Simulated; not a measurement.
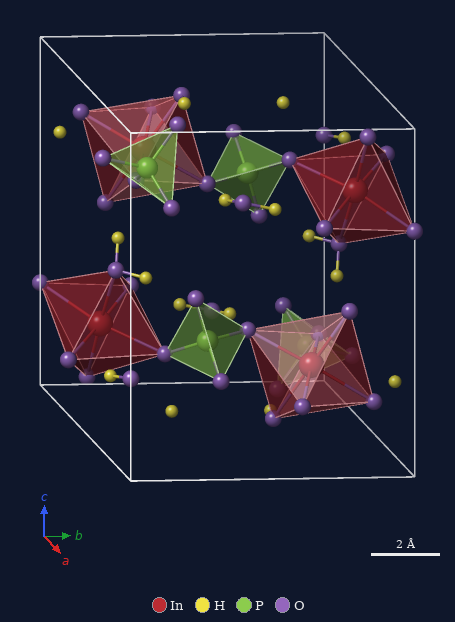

**Figure 1.** The structure (polyhedral view of the cell of the calculation, seen at an oblique angle; polyhedra are completed across the faces of the cell).

## Field-gradient calculation of InPH4O6 (part 1 of 3)

System: InPH4O6 (P2₁/c, 48 atoms in the cell).
Method: DFT, PBE, plane waves, PAW, spin-polarised.

Some settings of this run were made unusual or wrong on purpose.

Output:
```
In: output.efg is read without spin–orbit coupling, which moves field gradients at and beside such atoms by some per cent and up to a factor of two; PAW files take it under magnetization.noncollinear and magnetization.spin_orbit
Engine: dft, x86_64-unknown-linux-gnu
Pseudopotentials: kind: paw
Pseudopotential: In, paw, valence charge 13, recommended cutoff 420 eV (normal), In.paw
Pseudopotential: H, paw, valence charge 1, recommended cutoff 420 eV (normal), H.paw
Pseudopotential: P, paw, valence charge 5, recommended cutoff 420 eV (normal), P.paw
Pseudopotential: O, paw, valence charge 6, recommended cutoff 420 eV (normal), O.paw
Functional definition: PBE
  parameter kappa = 0.804
  parameter beta = 0.06672455060314922
  exchange = pbe_x(kappa = kappa, mu = beta*pi^2/3)
  correlation = pbe_c(beta = beta)
Crystal: 48 atoms, lattice volume = 494.818 Å³
Basis set: ecut = 420 eV, 9665 PW (Γ), exchange–correlation on 80×144×144 points (8 copies of the dense FFT grid, shifted against one another)
Bands: 172, of which v1, the nominal top of the filled ones, is band 116 counted from 1 (115 counted from 0)
Symmetry: 4 space group operations
Space group: P21/c (ITA 14), of the structure as read, at distance tolerance 7.9e-5 Å
Magnetic group: BNS 14.75 (UNI 82), of the structure as read, at distance tolerance 7.9e-5 Å
k-points: 16 of 45
Non-local potential: In, projectors of the file, l = 0: 2, l = 1: 2, l = 2: 2, l = 3: 2
Non-local potential: H, projectors of the file, l = 0: 2, l = 1: 1
Non-local potential: P, projectors of the file, l = 0: 2, l = 1: 2, l = 2: 2
Non-local potential: O, projectors of the file, l = 0: 2, l = 1: 2, l = 2: 1
PAW form: soft (Blöchl's): semilocal exchange-correlation on the pseudo side does not see the compensation charge
PAW one-centre angular grid: In, 590 points (default); XC on 64 Gauss nodes
PAW one-centre angular grid: H, 110 points (default); XC on 64 Gauss nodes
PAW one-centre angular grid: P, 110 points (default); XC on 64 Gauss nodes
PAW one-centre angular grid: O, 110 points (default); XC on 64 Gauss nodes
Initial density: superposition of atomic densities (chi_scale 0.1, normalization cell, long waves kept (reshape's long-wave potential 0.14 eV rms))
Starting moments: Σ|m| = 15 μB on 48 of 48 sites
Initial wavefunctions: pseudopotential atomic-orbital guess
Functional: x = pbe(κ = 0.804, μ = 0.2195149727645171), c = pbe(β = 0.06672455060314922)
SCF iter   1: F=—  HF=-39264.538444 eV  |F-HF|=—  |Δ(HF+E_count)|=         —  Δρ=5.89e-2 (↑5.10e-2 ↓5.89e-2)  dr2=5.11e1  dr2_m=3.34e0  M=15.000 μB ∫|m|=15.061 μB  β_m=1.00  ethr=3.10e-3  ⟨swp⟩=7.2  Hψ=26170  notcnv=0  defer=449
preconditioner: auto → Kerker (q_TF=auto, 2.405 Å⁻¹)  [metal: Δε(μ)=0.003 eV  Ē_g=13.273 eV  σ=0.020 eV  W_gap=0.04  n_scr=112 (ndim 8)  ℏωp=20.0 eV  f_vac=0.085  D(μ)=32.49/eV (n_scr^D=338)]
spin=Collinear: Kerker preconditioning applied to the charge; magnetization (m = ρ↑ − ρ↓) channel mixes plain (no charge-response kernel on spin).
SCF iter   2: F=—  HF=-39305.254029 eV  |F-HF|=—  |Δ(HF+E_count)|=         —  Δρ=6.52e-2 (↑3.54e-2 ↓6.52e-2)  dr2=2.69e1  dr2_m=5.41e0  M=0.000 μB ∫|m|=1.461 μB  β_m=0.30  ethr=3.10e-3  ⟨swp⟩=2.9  Hψ=10165  notcnv=0  defer=1391
Mixer restart at iter 2: flushing history
preconditioner: auto → Resta (q_TF=auto, 2.405 Å⁻¹)  ε∞=2.8  [insulator: Δε(μ)=3.598 eV  Ē_g=19.145 eV  σ=0.020 eV  W_gap=1.00  n_scr=112 (ndim 8)  ℏωp=25.4 eV  f_vac=0.081  D(μ)=0.00/eV (n_scr^D=0)  ε∞_Penn≈2.8]
spin=Collinear: Resta preconditioning applied to the charge; magnetization (m = ρ↑ − ρ↓) channel mixes plain (no charge-response kernel on spin).
SCF iter   3: F=—  HF=-39300.930758 eV  |F-HF|=—  |Δ(HF+E_count)|=    4.32e0  Δρ=3.87e-2 (↑2.83e-2 ↓3.87e-2)  dr2=8.52e0  dr2_m=2.81e0  M=0.000 μB ∫|m|=1.122 μB  β_m=0.30  ethr=3.10e-3  ⟨swp⟩=3.1  Hψ=8700  notcnv=0  defer=1391
SCF iter   4: F=—  HF=-39299.604495 eV  |F-HF|=—  |Δ(HF+E_count)|=    1.33e0  Δρ=2.35e-2 (↑2.35e-2 ↓1.86e-2)  dr2=1.39e0  dr2_m=1.47e0  M=0.000 μB ∫|m|=0.861 μB  β_m=0.30  ethr=3.10e-3  ⟨swp⟩=3.3  Hψ=9878  notcnv=0  defer=1516
SCF iter   5: F=—  HF=-39299.779629 eV  |F-HF|=—  |Δ(HF+E_count)|=   1.75e-1  Δρ=1.37e-2 (↑1.28e-2 ↓1.37e-2)  dr2=1.04e-1  dr2_m=7.68e-1  M=0.000 μB ∫|m|=0.659 μB  β_m=0.30  ethr=6.00e-4  ⟨swp⟩=3.0  Hψ=7376  notcnv=0  defer=1516
SCF iter   6: F=—  HF=-39299.982663 eV  |F-HF|=—  |Δ(HF+E_count)|=   2.03e-1  Δρ=9.60e-3 (↑9.58e-3 ↓9.60e-3)  dr2=3.92e-2  dr2_m=4.07e-1  M=0.000 μB ∫|m|=0.512 μB  β_m=0.30  ethr=4.49e-5  ⟨swp⟩=3.1  Hψ=7436  notcnv=0  defer=1516
SCF iter   7: F=—  HF=-39300.104780 eV  |F-HF|=—  |Δ(HF+E_count)|=   1.22e-1  Δρ=7.05e-3 (↑6.85e-3 ↓7.05e-3)  dr2=5.73e-3  dr2_m=2.17e-1  M=0.000 μB ∫|m|=0.396 μB  β_m=0.30  ethr=1.69e-5  ⟨swp⟩=2.8  Hψ=7538  notcnv=0  defer=1516
SCF iter   8: F=—  HF=-39300.160565 eV  |F-HF|=—  |Δ(HF+E_count)|=   5.58e-2  Δρ=5.16e-3 (↑5.16e-3 ↓5.01e-3)  dr2=1.17e-3  dr2_m=1.17e-1  M=0.000 μB ∫|m|=0.305 μB  β_m=0.30  ethr=2.47e-6  ⟨swp⟩=2.9  Hψ=8077  notcnv=0  defer=1516
Mixer restart at iter 8: flushing history
spin-set hold released at iteration 8 (site moments contracting): the magnetisation degrees of freedom join the quasi-Newton model from the next iteration; the mixer history was flushed
SCF iter   9: F=—  HF=-39300.187219 eV  |F-HF|=—  |Δ(HF+E_count)|=   2.67e-2  Δρ=3.76e-3 (↑3.76e-3 ↓3.72e-3)  dr2=6.20e-4  dr2_m=6.33e-2  M=0.000 μB ∫|m|=0.236 μB  β_m=0.65  ethr=5.06e-7  ⟨swp⟩=2.7  Hψ=8623  notcnv=0  defer=1516
SCF iter  10: F=—  HF=-39300.218194 eV  |F-HF|=—  |Δ(HF+E_count)|=   3.10e-2  Δρ=2.31e-4 (↑2.31e-4 ↓1.52e-4)  dr2=1.38e-4  dr2_m=1.31e-4  M=0.000 μB ∫|m|=0.026 μB  β_m=0.70  ethr=2.67e-7  ⟨swp⟩=4.4  Hψ=12093  notcnv=0  defer=1516
SCF iter  11: F=—  HF=-39300.218354 eV  |F-HF|=—  |Δ(HF+E_count)|=   1.60e-4  Δρ=9.71e-5 (↑6.98e-5 ↓9.71e-5)  dr2=3.98e-5  dr2_m=2.24e-5  M=0.000 μB ∫|m|=0.011 μB  β_m=0.74  ethr=5.95e-8  ⟨swp⟩=2.3  Hψ=9123  notcnv=0  defer=1516
SCF iter  12: F=—  HF=-39300.218249 eV  |F-HF|=—  |Δ(HF+E_count)|=   1.05e-4  Δρ=3.03e-5 (↑3.03e-5 ↓2.09e-5)  dr2=5.33e-6  dr2_m=1.70e-6  M=0.000 μB ∫|m|=0.003 μB  β_m=0.78  ethr=1.72e-8  ⟨swp⟩=2.8  Hψ=8257  notcnv=0  defer=1516
SCF iter  13: F=—  HF=-39300.218253 eV  |F-HF|=—  |Δ(HF+E_count)|=   4.21e-6  Δρ=9.78e-6 (↑9.54e-6 ↓9.78e-6)  dr2=1.29e-6  dr2_m=8.18e-8  M=0.000 μB ∫|m|=0.000 μB  β_m=0.75  ethr=2.30e-9  ⟨swp⟩=2.9  Hψ=8160  notcnv=0  defer=1516
SCF iter  14: F=—  HF=-39300.218254 eV  |F-HF|=—  |Δ(HF+E_count)|=   7.00e-8  Δρ=4.40e-6 (↑4.40e-6 ↓4.19e-6)  dr2=2.64e-7  dr2_m=2.53e-8  M=0.000 μB ∫|m|=0.000 μB  β_m=0.77  ethr=5.57e-10  ⟨swp⟩=3.0  Hψ=8098  notcnv=0  defer=1516
SCF iter  15: F=—  HF=-39300.218254 eV  |F-HF|=—  |Δ(HF+E_count)|=   9.07e-8  Δρ=1.59e-6 (↑1.59e-6 ↓1.36e-6)  dr2=3.55e-8  dr2_m=2.68e-9  M=0.000 μB ∫|m|=0.000 μB  β_m=0.77  ethr=4.31e-11  ⟨swp⟩=16.8  Hψ=36710  notcnv=0
SCF iter  16: F=-39300.218254 eV  HF=-39300.218254 eV  |F-HF|=2.33e-10  |Δ(HF+E_count)|=   1.88e-8  Δρ=5.74e-7 (↑5.74e-7 ↓4.74e-7)  dr2=5.01e-9  dr2_m=1.25e-10  M=0.000 μB ∫|m|=0.000 μB  ethr=1.53e-11  ⟨swp⟩=3.5  Hψ=13977  notcnv=0
SCF 1 converged in 16 iterations: F = -39300.218254 eV  dr2 = 5.01e-9
  greatest PAW one-centre occupation: 0.991 electrons in one spin orbital (limit 2), on the In atom at site 2 (counted from 0), in its partial waves of l = 2
```

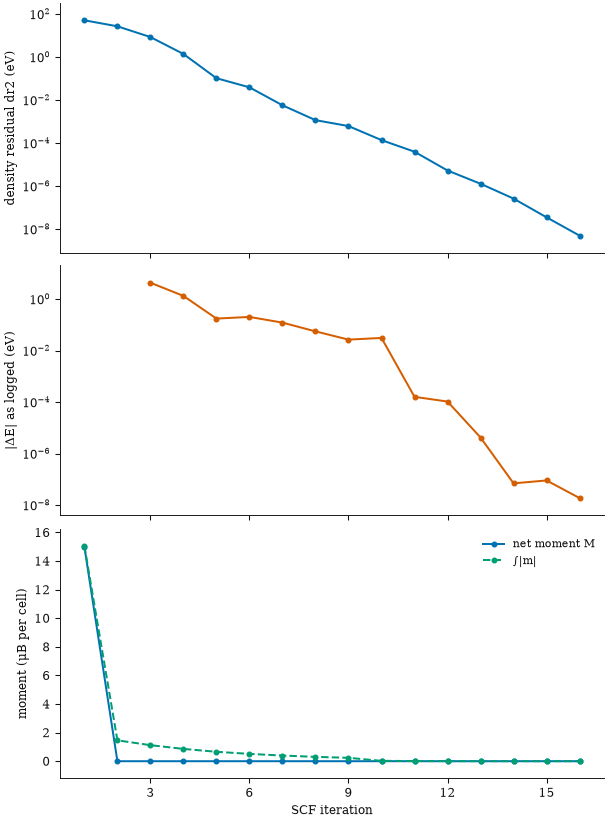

**Figure 2.** Convergence of the self-consistent field: density residual dr2, size of the energy change and magnetic moment against the SCF iteration. The residual falls at every step. The net moment goes from 15.0 to 0.0 μB per cell, and ∫|m| falls to zero.

```
WARN: the starting moments were not kept: the SCF closed with an absolute magnetisation of 2.5e-5 μB, where they sum to 15 μB in size (48 sites). That is at most 0.1 of that sum. Measured as dr2_m measures the in/out step, that magnetisation stands 2.5e-11 eV from none, at or under the dr2_threshold of 1.0e-7 eV: it is no larger than a step whose dr2_m would equal this threshold. The system may hold no moment; this SCF shows only that its start led to no more than that. To try another start: raise the starting moments (crystal.atoms[].spin, magnetization.per_species, magnetization.initial_magnetization, or on a non-collinear deck that types none of these the spinor_matrix: blocks that start its atoms; where the total moment is fixed, keep their sum and leave initial_magnetization as it is; typed ones take the place of any that the run laid by itself, positive ones on a crystal's lanthanoids without a Hubbard term where scf.initial_density.shell_occupations: [] is typed) or, if the notice of its spin-set hold's release reads "site moments contracting" or "site moments show no strong build", lengthen the hold (scf.mixing.spin_hold: { on: { confirm: 4 } }). Each may lead to a state that holds a moment. A second SCF, from the converged charge density, with the starting moments and any scf.initial_density.shell_occupations laid on it anew, would have followed, and was not run: the deck does not ask for one (magnetization.retry_lost_moments is false, the default). To let it run, set magnetization.retry_lost_moments: true and run the deck again, where that key's refused combinations let it; where memory then withholds it, that run's warning says so.
SCF converged after 16 iterations
Magnetization: 0.0000 μB (116.0000 up, 116.0000 down)
Absolute magnetization: 0.0000 μB (∫|ρ↑−ρ↓|, with the PAW one-centre terms)
Spin contamination: 0.0000 ħ² per cell (⟨S²⟩ above its minimum at these occupations)
Per-site moments (μB) at R_I (Å): [(3.123165629063592e-8, 0.8794161442705933), (3.123165634391609e-8, 0.8794161442705933), (3.123165628184483e-8, 0.8794161442705932), (3.123165627045528e-8, 0.8794161442705936), (2.796103752774132e-8, 0.4146732893741872), (2.796103752051153e-8, 0.41467328937418796), (2.7961037514415378e-8, 0.41467328937418757), (2.796103751803857e-8, 0.4146732893741872), (2.186299230672701e-8, 0.4116588627938577), (2.1862992297385832e-8, 0.4116588627938579), (2.1862992310116106e-8, 0.4116588627938578), (2.1862992292306057e-8, 0.4116588627938578), (2.7783917101378716e-8, 0.4092400908524454), (2.7783917110471224e-8, 0.40924009085244495), (2.778391708682457e-8, 0.4092400908524456), (2.778391712394813e-8, 0.4092400908524447), (3.8280092305077205e-8, 0.41295324876597617), (3.8280092301562105e-8, 0.41295324876597606), (3.8280092280419686e-8, 0.4129532487659759), (3.8280092260309926e-8, 0.4129532487659759), (2.172872252636215e-7, 0.6407586851218076), (2.172872252163432e-7, 0.6407586851218074), (2.172872252674342e-7, 0.6407586851218077), (2.1728722527503462e-7, 0.6407586851218077), (-6.262683661303246e-7, 0.6407586851218076), (-6.262683661210825e-7, 0.6407586851218074), (-6.262683661247053e-7, 0.6407586851218077), (-6.262683661614972e-7, 0.6407586851218077), (-5.139456011788181e-7, 0.6419848184775511), (-5.1394560121299e-7, 0.6419848184775511), (-5.139456011889028e-7, 0.6419848184775505), (-5.13945601175284e-7, 0.6419848184775507), (-9.052162286188733e-7, 0.6416466500111719), (-9.052162286837449e-7, 0.6416466500111716), (-9.052162286486441e-7, 0.6416466500111717), (-9.052162286272611e-7, 0.6416466500111722), (-6.5383692197348e-7, 0.6420089122015226), (-6.53836922015447e-7, 0.6420089122015227), (-6.538369219863809e-7, 0.6420089122015226), (-6.538369220199522e-7, 0.6420089122015226), (-1.0713227617633334e-7, 0.4116588627938577), (-1.0713227617116942e-7, 0.4116588627938579), (-1.0713227620208266e-7, 0.4116588627938578), (-1.0713227617931834e-7, 0.4116588627938578), (-1.4506309812994665e-7, 0.4092400908524454), (-1.450630981085801e-7, 0.40924009085244495), (-1.4506309811191885e-7, 0.4092400908524456), (-1.4506309809626529e-7, 0.4092400908524447)]
Free energy (F): -39300.218254 eV
Harris-Foulkes:  -39300.218254 eV  (|F-HF|=2.33e-10)
Internal energy: -39300.218254 eV  (E = F + TS)
E sigma→0 (E₀):  -39300.218254 eV
Fermi energy:    4.641764 eV
--- Per-component energies (eV) ---
  E_band       = -1214.418301
  E_kinetic    = 5755.896138
  E_local      = -18019.352875  (includes V_loc(G=0)·N_el)
  E_nonlocal   = 2791.838723
  E_hartree    = 6755.716620
  E_xc         = -3017.449051
  E_vxc        = -3081.935682  (∫ρ·V_xc dr)
  E_paw        = -22742.631536  (= ΣΔE_a)
  E_vpaw       = -2172.337661  (= ΣTr[D̂ρ^β])
  E_aug_tail   = 0.041759  (compensation charges beyond the density's cutoff)
  E_ewald      = -10824.278032
  E_smearing   = -0.000000  (= −TS)
  E_closure    = -0.000000  (closes the sum)
  Σ components = -39300.218254   (vs F -39300.218254, Δ=0.00e0)
--- Forces (eV/Å), atoms counted from 1 ---
  atom   1  In    -0.00521587    -0.00260513     0.00544966
  atom   2  In     0.00521587    -0.00260513    -0.00544966
  atom   3  In     0.00521587     0.00260513    -0.00544966
  atom   4  In    -0.00521587     0.00260513     0.00544966
  atom   5  H     -0.00398416    -0.00896557     0.00460762
  atom   6  H      0.00398416    -0.00896557    -0.00460762
  atom   7  H      0.00398416     0.00896557    -0.00460762
  atom   8  H     -0.00398416     0.00896557     0.00460762
  atom   9  H     -0.00275810    -0.00306240    -0.00007047
  atom  10  H      0.00275810    -0.00306240     0.00007047
  atom  11  H      0.00275810     0.00306240     0.00007047
  atom  12  H     -0.00275810     0.00306240    -0.00007047
  atom  13  H     -0.00672651     0.00110947    -0.00687708
  atom  14  H      0.00672651     0.00110947     0.00687708
  atom  15  H      0.00672651    -0.00110947     0.00687708
  atom  16  H     -0.00672651    -0.00110947    -0.00687708
  atom  17  H      0.00700007    -0.00242468     0.00369784
  atom  18  H     -0.00700007    -0.00242468    -0.00369784
  atom  19  H     -0.00700007     0.00242468    -0.00369784
  atom  20  H      0.00700007     0.00242468     0.00369784
  atom  21  P     -0.00844734    -0.01020018     0.00752836
  atom  22  P      0.00844734    -0.01020018    -0.00752836
  atom  23  P      0.00844734     0.01020018    -0.00752836
  atom  24  P     -0.00844734     0.01020018     0.00752836
  atom  25  O      0.00431087     0.00564980     0.00183332
  atom  26  O     -0.00431087     0.00564980    -0.00183332
  atom  27  O     -0.00431087    -0.00564980    -0.00183332
  atom  28  O      0.00431087    -0.00564980     0.00183332
  atom  29  O      0.00072698     0.00440284    -0.00049502
  atom  30  O     -0.00072698     0.00440284     0.00049502
  atom  31  O     -0.00072698    -0.00440284     0.00049502
  atom  32  O      0.00072698    -0.00440284    -0.00049502
  atom  33  O      0.00528880    -0.00137792     0.00302053
  atom  34  O     -0.00528880    -0.00137792    -0.00302053
  atom  35  O     -0.00528880     0.00137792    -0.00302053
  atom  36  O      0.00528880     0.00137792     0.00302053
  atom  37  O     -0.00015135     0.00017160    -0.00110354
  atom  38  O      0.00015135     0.00017160     0.00110354
  atom  39  O      0.00015135    -0.00017160     0.00110354
  atom  40  O     -0.00015135    -0.00017160    -0.00110354
  atom  41  O      0.00742355     0.00216570    -0.00720441
  atom  42  O     -0.00742355     0.00216570     0.00720441
  atom  43  O     -0.00742355    -0.00216570     0.00720441
  atom  44  O      0.00742355    -0.00216570    -0.00720441
  atom  45  O     -0.00860694     0.00743224    -0.00213230
```

Cost: of two timed runs behind this (inputs of 48 atoms), the shorter took 22 s of wall time and the longer 61 s, on 4 threads of Intel Xeon 6975P-C (Granite Rapids). Launch command: `dft run input.yaml --threads 4 --pin off --max-ram 8192MiB --backend cpu --events-out ev --progress --plain --runs-dir out`. The hosts were shared with other jobs. The program was a development build.
